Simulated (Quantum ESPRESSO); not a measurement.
# NbW (Fm-3m) in Quantum ESPRESSO: equation of state

How stiff is NbW in PBE, and what volume does it want? The cell is scaled to several volumes.

Everything below comes from runs of Quantum ESPRESSO 7.5. Logs are shortened: lines on timing, memory, paths and dates and some standing lists are left out, and cuts for length are marked.

### Step 1. Starting point

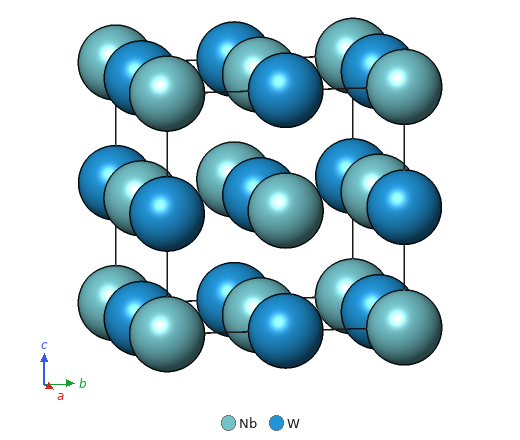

The structure, seen slightly off an axis (niobium teal, tungsten blue).

The cell was built by a generator and needn't be a form met in nature.

### Step 2. Single point, PBE, 17.96 Å³/atom

pw.in reads:

```
&CONTROL
  calculation = 'scf'
  prefix = 'pwscf'
  outdir = './tmp'
  pseudo_dir = './pseudo'
  tprnfor = .true.
  tstress = .true.
  disk_io = 'nowf'
/
&SYSTEM
  ibrav = 0
  nat = 2
  ntyp = 2
  ecutwfc = 55
  ecutrho = 440
  nbnd = 21
  occupations = 'smearing'
  smearing = 'fd'
  degauss = 0.00367493
/
&ELECTRONS
  conv_thr = 4d-10
  electron_maxstep = 120
  mixing_beta = 0.5
/
ATOMIC_SPECIES
Nb    92.9064 Nb.pbe-spn-kjpaw_psl.0.3.0.UPF
W    183.8400 W_pbe_v1.2.uspp.F.UPF
CELL_PARAMETERS angstrom
   0.0000000000    2.6187114400    2.6187114400
   2.6187114400    0.0000000000    2.6187114400
   2.6187114400    2.6187114400    0.0000000000
ATOMIC_POSITIONS crystal
Nb     0.0000000000    0.0000000000    0.0000000000
W      0.5000000000    0.5000000000    0.5000000000
K_POINTS automatic
9 9 9 0 0 0
```

Potentials or basis: SSSP 1.3 efficiency PBE.

Launch:

```console
OMP_NUM_THREADS=1 pw.x -in pw.in > pw.out
```

pw.out:

```text
This program is part of the open-source Quantum ESPRESSO suite
     for quantum simulation of materials; please cite
         "P. Giannozzi et al., J. Phys.:Condens. Matter 21 395502 (2009);
         "P. Giannozzi et al., J. Phys.:Condens. Matter 29 465901 (2017);
         "P. Giannozzi et al., J. Chem. Phys. 152 154105 (2020);
     in publications or presentations arising from this work. More details at

     file Nb.pbe-spn-kjpaw_psl.0.3.0.UPF: wavefunction(s)  4S 4P renormalized
     Message from routine setup:
     using ibrav=0 with symmetry is DISCOURAGED, use correct ibrav instead

     G-vector sticks info
     --------------------
     sticks:   dense  smooth     PW     G-vecs:    dense   smooth      PW
     Sum        1495     745    223                37917    13371    2229

     Using Slab Decomposition

     bravais-lattice index     =            0
     lattice parameter (alat)  =       6.9984  a.u.
     unit-cell volume          =     242.3760 (a.u.)^3
     number of atoms/cell      =            2
     number of atomic types    =            2
     number of electrons       =        27.00
     number of Kohn-Sham states=           21
     kinetic-energy cutoff     =      55.0000  Ry
     charge density cutoff     =     440.0000  Ry
     scf convergence threshold =      4.0E-10
     mixing beta               =       0.5000
     number of iterations used =            8  plain     mixing
     Exchange-correlation= SLA  PW   PBE  PBE
                           (   1   4   3   4   0   0   0)

     celldm(1)=   6.998444  celldm(2)=   0.000000  celldm(3)=   0.000000
     celldm(4)=   0.000000  celldm(5)=   0.000000  celldm(6)=   0.000000

     crystal axes: (cart. coord. in units of alat)
               a(1) = (   0.000000   0.707107   0.707107 )
               a(2) = (   0.707107   0.000000   0.707107 )
               a(3) = (   0.707107   0.707107   0.000000 )

     reciprocal axes: (cart. coord. in units 2 pi/alat)
               b(1) = ( -0.707107  0.707107  0.707107 )
               b(2) = (  0.707107 -0.707107  0.707107 )
               b(3) = (  0.707107  0.707107 -0.707107 )

     PseudoPot. # 1 for Nb read from file:
     Nb.pbe-spn-kjpaw_psl.0.3.0.UPF
     Pseudo is Projector augmented-wave + core cor, Zval = 13.0
     Generated using "atomic" code by A. Dal Corso  v.5.0.99 svn rev. 10869
     Shape of augmentation charge: PSQ
     Using radial grid of 1227 points,  6 beta functions with:
                l(1) =   0
                l(2) =   0
                l(3) =   1
                l(4) =   1
                l(5) =   2
                l(6) =   2
     Q(r) pseudized with 0 coefficients

     PseudoPot. # 2 for W  read from file:
     W_pbe_v1.2.uspp.F.UPF
     Pseudo is Ultrasoft + core correction, Zval = 14.0
     Generated by new atomic code, or converted to UPF format
     Using radial grid of  923 points,  8 beta functions with:
                l(1) =   0
                l(2) =   0
                l(3) =   0
                l(4) =   1
                l(5) =   1
                l(6) =   2
                l(7) =   2
                l(8) =   3
     Q(r) pseudized with  6 coefficients,  rinner =    1.350   1.350   1.350
                                                       1.350   1.350   1.350
                                                       1.350

     atomic species   valence    mass     pseudopotential
     Nb               13.00    92.90640     Nb( 1.00)
     W                14.00   183.84000     W ( 1.00)

     48 Sym. Ops., with inversion, found

   Cartesian axes

     site n.     atom                  positions (alat units)
         1        Nb     tau(   1) = (   0.0000000   0.0000000   0.0000000  )
         2        W      tau(   2) = (   0.7071068   0.7071068   0.7071068  )

     number of k points=    35  Fermi-Dirac smearing, width (Ry)=  0.0037
                       cart. coord. in units 2pi/alat
        k(    1) = (   0.0000000   0.0000000   0.0000000), wk =   0.0027435
        k(    2) = (   0.0785674   0.0785674  -0.0785674), wk =   0.0219479
        k(    3) = (   0.1571348   0.1571348  -0.1571348), wk =   0.0219479
        k(    4) = (   0.2357023   0.2357023  -0.2357023), wk =   0.0219479
        k(    5) = (   0.3142697   0.3142697  -0.3142697), wk =   0.0219479
        k(    6) = (   0.1571348   0.0000000  -0.0000000), wk =   0.0164609
[... 27 lines left out ...]
        k(   34) = (  -0.0000000  -0.4714045   0.6285394), wk =   0.0658436
        k(   35) = (  -0.0785674  -0.3928371   0.7071068), wk =   0.0658436

     Dense  grid:    37917 G-vectors     FFT dimensions: (  48,  48,  48)

     Smooth grid:    13371 G-vectors     FFT dimensions: (  36,  36,  36)

     Initial potential from superposition of free atoms

     starting charge      26.8975, renormalised to      27.0000

     negative rho (up, down):  6.144E-02 0.000E+00
     Starting wfcs are   23 randomized atomic wfcs

     Self-consistent Calculation

     iteration #  1     ecut=    55.00 Ry     beta= 0.50
     Davidson diagonalization with overlap
     ethr =  1.00E-02,  avg # of iterations =  3.0

     negative rho (up, down):  6.300E-02 0.000E+00

     total energy              =    -493.11834529 Ry
     estimated scf accuracy    <       0.27949791 Ry

     iteration #  2     ecut=    55.00 Ry     beta= 0.50
     Davidson diagonalization with overlap
     ethr =  1.04E-03,  avg # of iterations =  2.6

     negative rho (up, down):  6.278E-02 0.000E+00

     total energy              =    -493.13405147 Ry
     estimated scf accuracy    <       0.57887681 Ry

     iteration #  3     ecut=    55.00 Ry     beta= 0.50
     Davidson diagonalization with overlap
     ethr =  1.04E-03,  avg # of iterations =  2.3

     negative rho (up, down):  6.400E-02 0.000E+00

     total energy              =    -493.22740292 Ry
     estimated scf accuracy    <       0.01271614 Ry

     iteration #  4     ecut=    55.00 Ry     beta= 0.50
     Davidson diagonalization with overlap
     ethr =  4.71E-05,  avg # of iterations =  2.6

     negative rho (up, down):  6.452E-02 0.000E+00

     total energy              =    -493.22914708 Ry
     estimated scf accuracy    <       0.00037852 Ry

     iteration #  5     ecut=    55.00 Ry     beta= 0.50
     Davidson diagonalization with overlap
     ethr =  1.40E-06,  avg # of iterations =  4.1

     negative rho (up, down):  6.450E-02 0.000E+00

     total energy              =    -493.22921652 Ry
     estimated scf accuracy    <       0.00006336 Ry

     iteration #  6     ecut=    55.00 Ry     beta= 0.50
     Davidson diagonalization with overlap
     ethr =  2.35E-07,  avg # of iterations =  2.0

     negative rho (up, down):  6.438E-02 0.000E+00

     total energy              =    -493.22923133 Ry
     estimated scf accuracy    <       0.00000541 Ry

     iteration #  7     ecut=    55.00 Ry     beta= 0.50
     Davidson diagonalization with overlap
     ethr =  2.00E-08,  avg # of iterations =  2.0

     negative rho (up, down):  6.432E-02 0.000E+00

     total energy              =    -493.22923256 Ry
     estimated scf accuracy    <       0.00000015 Ry

     iteration #  8     ecut=    55.00 Ry     beta= 0.50
     Davidson diagonalization with overlap
     ethr =  5.46E-10,  avg # of iterations =  3.5

     negative rho (up, down):  6.431E-02 0.000E+00

     total energy              =    -493.22923263 Ry
     estimated scf accuracy    <          4.2E-09 Ry

     iteration #  9     ecut=    55.00 Ry     beta= 0.50
     Davidson diagonalization with overlap
     ethr =  1.55E-11,  avg # of iterations =  2.9

     negative rho (up, down):  6.430E-02 0.000E+00

     total energy              =    -493.22923263 Ry
     estimated scf accuracy    <          6.6E-10 Ry

     iteration # 10     ecut=    55.00 Ry     beta= 0.50
     Davidson diagonalization with overlap
     ethr =  2.46E-12,  avg # of iterations =  2.0

     negative rho (up, down):  6.431E-02 0.000E+00

     End of self-consistent calculation

          k = 0.0000 0.0000 0.0000 (  1687 PWs)   bands (ev):

   -54.8438 -35.6826 -19.1457 -19.1457 -19.1457 -11.7389 -11.7389 -11.7389
    11.5526  14.9838  14.9838  15.3353  15.3353  15.3353  24.1638  24.1638
    24.1638  26.1466  27.0713  27.0713  31.4960

          k = 0.0786 0.0786-0.0786 (  1684 PWs)   bands (ev):

   -54.8434 -35.6825 -19.1474 -19.1443 -19.1443 -11.7665 -11.7527 -11.7527
    11.8600  15.1951  15.1951  15.3260  15.5374  15.5374  23.7357  23.8655
    23.8655  26.0189  26.0189  26.6835  30.2321

          k = 0.1571 0.1571-0.1571 (  1657 PWs)   bands (ev):

   -54.8423 -35.6823 -19.1518 -19.1407 -19.1407 -11.8356 -11.7878 -11.7878
    12.7293  15.3562  15.8138  15.8138  16.1278  16.1278  22.6763  23.0034
    23.0034  24.0863  24.0863  27.4684  28.3167

          k = 0.2357 0.2357-0.2357 (  1670 PWs)   bands (ev):

   -54.8412 -35.6822 -19.1568 -19.1366 -19.1366 -11.9128 -11.8275 -11.8275
    13.9653  15.4977  16.7851  16.7851  17.0477  17.0477  21.5216  21.7023
    21.7023  22.1630  22.1630  24.8142  30.3190

          k = 0.3143 0.3143-0.3143 (  1679 PWs)   bands (ev):

   -54.8404 -35.6821 -19.1601 -19.1338 -19.1338 -11.9625 -11.8533 -11.8533
    15.0559  15.6656  17.8833  17.8833  18.1224  18.1224  20.2163  20.2163
    20.7293  20.7293  20.8768  22.7805  32.2393

          k = 0.1571 0.0000-0.0000 (  1691 PWs)   bands (ev):

   -54.8433 -35.6824 -19.1518 -19.1518 -19.1354 -11.7994 -11.7416 -11.7416
    11.9422  15.0755  15.0890  15.4421  15.7339  15.7339  23.5239  23.5239
    24.2086  24.7349  26.8545  27.0374  30.9837

          k = 0.2357 0.0786-0.0786 (  1672 PWs)   bands (ev):

   -54.8424 -35.6819 -19.1578 -19.1551 -19.1324 -11.8537 -11.7634 -11.7574
    12.5729  14.9548  15.3958  16.0896  16.2367  16.3178  22.6335  22.7382
    22.9312  23.9375  25.8736  27.9468  29.0568

          k = 0.3143 0.1571-0.1571 (  1665 PWs)   bands (ev):

   -54.8413 -35.6813 -19.1629 -19.1527 -19.1366 -11.9018 -11.8091 -11.7924
    13.6402  15.0804  16.0893  16.9332  17.0393  17.2365  20.9980  21.5795
    21.6821  23.0989  23.8510  26.1673  29.9388

          k = 0.3928 0.2357-0.2357 (  1666 PWs)   bands (ev):

   -54.8404 -35.6809 -19.1668 -19.1456 -19.1439 -11.9346 -11.8439 -11.8303
    14.8207  15.3975  17.0970  17.6230  17.8997  18.3368  19.6268  20.2434
    21.2275  21.9139  21.9495  23.7009  31.4373

          k =-0.2357-0.3928 0.3928 (  1672 PWs)   bands (ev):

   -54.8402 -35.6809 -19.1710 -19.1475 -19.1371 -11.9496 -11.8535 -11.8395
    15.2221  15.6787  17.3882  17.9441  18.3081  18.9012  19.2780  19.6785
    20.9346  21.0543  21.5833  22.8933  31.6925

          k =-0.1571-0.3143 0.3143 (  1665 PWs)   bands (ev):

   -54.8407 -35.6812 -19.1729 -19.1462 -19.1313 -11.9336 -11.8511 -11.8045
    14.4368  15.4904  16.7313  17.2226  17.7989  17.9444  20.3196  20.4448
    21.5527  21.9093  21.9564  24.8904  31.0647

          k =-0.0786-0.2357 0.2357 (  1668 PWs)   bands (ev):

   -54.8417 -35.6818 -19.1686 -19.1438 -19.1309 -11.8837 -11.8243 -11.7651
    13.2710  15.2657  15.9442  16.3285  16.6068  16.9794  21.4903  22.2266
    22.6529  23.0489  23.4921  27.5485  29.3258
[... 93 lines left out ...]
   -54.8400 -35.6789 -19.1894 -19.1732 -19.1393 -11.9188 -11.8422 -11.8084
    15.1297  15.4334  16.8233  17.4575  18.4206  18.7549  19.3547  19.8935
    21.4094  21.9381  22.1506  23.9405  30.2785

          k = 0.4714 0.1571-0.0000 (  1673 PWs)   bands (ev):

   -54.8403 -35.6771 -19.1936 -19.1920 -19.1635 -11.8755 -11.8012 -11.7560
    14.2928  14.3085  16.0891  17.9336  18.1447  18.5073  19.1626  20.9444
    21.1460  23.9101  24.0736  26.8352  28.5666

          k =-0.1571-0.4714 0.6285 (  1668 PWs)   bands (ev):

   -54.8397 -35.6760 -19.2176 -19.2028 -19.1519 -11.8670 -11.8160 -11.7749
    14.6266  15.1590  16.6259  17.0993  17.6492  19.4285  20.0476  20.3876
    21.8538  22.3788  23.2373  24.7503  28.8303

          k =-0.0786-0.3928 0.5500 (  1672 PWs)   bands (ev):

   -54.8396 -35.6762 -19.2260 -19.1975 -19.1420 -11.8934 -11.8128 -11.7839
    15.0977  15.7313  16.1928  16.7808  18.3799  19.2175  19.6288  20.5305
    22.0818  22.1507  22.6764  23.8507  29.0231

          k =-0.0000-0.3143 0.4714 (  1663 PWs)   bands (ev):

   -54.8399 -35.6777 -19.2137 -19.1798 -19.1383 -11.9077 -11.8415 -11.7651
    14.8576  15.2653  16.4023  17.6743  18.2794  18.4252  19.3861  20.7609
    21.3335  21.7959  22.7382  25.8165  29.0613

          k =-0.0786-0.5500 0.7071 (  1664 PWs)   bands (ev):

   -54.8394 -35.6734 -19.2542 -19.2062 -19.1733 -11.8116 -11.7905 -11.7580
    14.0089  15.1032  16.3870  16.8901  17.6493  20.1588  20.7813  20.8245
    21.4280  23.0758  24.0012  24.6724  27.8013

          k =-0.0000-0.4714 0.6285 (  1668 PWs)   bands (ev):

   -54.8393 -35.6740 -19.2524 -19.2098 -19.1552 -11.8543 -11.7769 -11.7764
    14.4874  15.6385  16.5080  16.6072  17.2750  19.8804  21.0277  21.1526
    21.7518  22.6593  23.1547  23.5156  28.3227

          k =-0.0786-0.3928 0.7071 (  1673 PWs)   bands (ev):

   -54.8394 -35.6747 -19.2332 -19.2276 -19.1404 -11.8828 -11.7862 -11.7680
    15.0643  15.4803  15.9918  16.5049  18.3141  19.6970  20.0665  20.8551
    22.0423  22.5888  22.8363  23.8111  28.4871

     the Fermi energy is    18.7130 ev

!    total energy              =    -493.22923263 Ry
     estimated scf accuracy    <          8.9E-12 Ry
     smearing contrib. (-TS)   =      -0.00053863 Ry
     internal energy E=F+TS    =    -493.22869400 Ry

     The total energy is F=E-TS. E is the sum of the following terms:
     one-electron contribution =     -41.36149199 Ry
     hartree contribution      =      36.04159422 Ry
     xc contribution           =     -70.25428050 Ry
     ewald contribution        =    -209.16194376 Ry
     one-center paw contrib.   =    -208.49257197 Ry

     convergence has been achieved in  10 iterations

     negative rho (up, down):  6.431E-02 0.000E+00

     Forces acting on atoms (cartesian axes, Ry/au):

     atom    1 type  1   force =    -0.00000000   -0.00000000   -0.00000000
     atom    2 type  2   force =    -0.00000000    0.00000000    0.00000000

     Total force =     0.000000     Total SCF correction =     0.000000

     Computing stress (Cartesian axis) and pressure

     negative rho (up, down):  6.431E-02 0.000E+00
          total   stress  (Ry/bohr**3)                   (kbar)     P=      135.44
   0.00092072   0.00000000  -0.00000000          135.44        0.00       -0.00
   0.00000000   0.00092072  -0.00000000            0.00      135.44       -0.00
  -0.00000000  -0.00000000   0.00092072           -0.00       -0.00      135.44

=------------------------------------------------------------------------------=
   JOB DONE.
=------------------------------------------------------------------------------=
```

It took 41 s on 1 thread of Arm Neoverse V1, shared host; peak memory 0.31 GiB.

Results:

```
Free energy            : -6710.7256 eV
Pressure               : 13.5 GPa
Band gap on the k mesh : none (metal or under the smearing width)
```

### Step 3. Single point, PBE, 18.34 Å³/atom

pw.in, as its differences from that of step 2:

```diff
@@ -29,5 +29,5 @@
 CELL_PARAMETERS angstrom
-   0.0000000000    2.6187114400    2.6187114400
-   2.6187114400    0.0000000000    2.6187114400
-   2.6187114400    2.6187114400    0.0000000000
+   0.0000000000    2.6371536775    2.6371536775
+   2.6371536775    0.0000000000    2.6371536775
+   2.6371536775    2.6371536775    0.0000000000
 ATOMIC_POSITIONS crystal
```

Potentials or basis: SSSP 1.3 efficiency PBE.

Launch:

```console
OMP_NUM_THREADS=1 pw.x -in pw.in > pw.out
```

Run time: 42 s. Hardware: 1 thread of Arm Neoverse V1, shared host; peak memory 0.31 GiB.

Results (log left out):

```
Free energy            : -6710.7799 eV
Pressure               : 9.0 GPa
Band gap on the k mesh : none (metal or under the smearing width)
```

### Step 4. Single point, PBE, 18.72 Å³/atom

pw.in, as its differences from that of step 3:

```diff
@@ -29,5 +29,5 @@
 CELL_PARAMETERS angstrom
-   0.0000000000    2.6371536775    2.6371536775
-   2.6371536775    0.0000000000    2.6371536775
-   2.6371536775    2.6371536775    0.0000000000
+   0.0000000000    2.6553415190    2.6553415190
+   2.6553415190    0.0000000000    2.6553415190
+   2.6553415190    2.6553415190    0.0000000000
 ATOMIC_POSITIONS crystal
```

Launch:

```console
OMP_NUM_THREADS=1 pw.x -in pw.in > pw.out
```

It took 42 s on 1 thread of Arm Neoverse V1, shared host; peak memory 0.32 GiB.

The run converged. Its results:

```yaml
Free_energy: -6710.8136 eV
Pressure: 4.9 GPa
Band_gap_on_the_k_mesh: none (metal or under the smearing width)
```

### Step 5. Single point, PBE, 19.10 Å³/atom

pw.in, as its differences from that of step 4:

```diff
@@ -29,5 +29,5 @@
 CELL_PARAMETERS angstrom
-   0.0000000000    2.6553415190    2.6553415190
-   2.6553415190    0.0000000000    2.6553415190
-   2.6553415190    2.6553415190    0.0000000000
+   0.0000000000    2.6732835600    2.6732835600
+   2.6732835600    0.0000000000    2.6732835600
+   2.6732835600    2.6732835600    0.0000000000
 ATOMIC_POSITIONS crystal
```

Launch:

```console
OMP_NUM_THREADS=1 pw.x -in pw.in > pw.out
```

It took 43 s on 1 thread of Arm Neoverse V1, shared host; peak memory 0.32 GiB.

Results (log left out):

```
Free energy            : -6710.8285 eV
Pressure               : 1.2 GPa
Band gap on the k mesh : none (metal or under the smearing width)
```

### Step 6. Single point, PBE, 19.49 Å³/atom

pw.in, as its differences from that of step 5:

```diff
@@ -29,5 +29,5 @@
 CELL_PARAMETERS angstrom
-   0.0000000000    2.6732835600    2.6732835600
-   2.6732835600    0.0000000000    2.6732835600
-   2.6732835600    2.6732835600    0.0000000000
+   0.0000000000    2.6909879406    2.6909879406
+   2.6909879406    0.0000000000    2.6909879406
+   2.6909879406    2.6909879406    0.0000000000
 ATOMIC_POSITIONS crystal
```

Potentials or basis: SSSP 1.3 efficiency PBE.

Launch:

```console
OMP_NUM_THREADS=1 pw.x -in pw.in > pw.out
```

Wall time 43 s (1 thread of Arm Neoverse V1, shared host); peak memory 0.33 GiB.

The run converged. Its results:

```yaml
Free_energy: -6710.8267 eV
Pressure: -2.2 GPa
Band_gap_on_the_k_mesh: none (metal or under the smearing width)
```

(Part 1 of 2 ends here.)
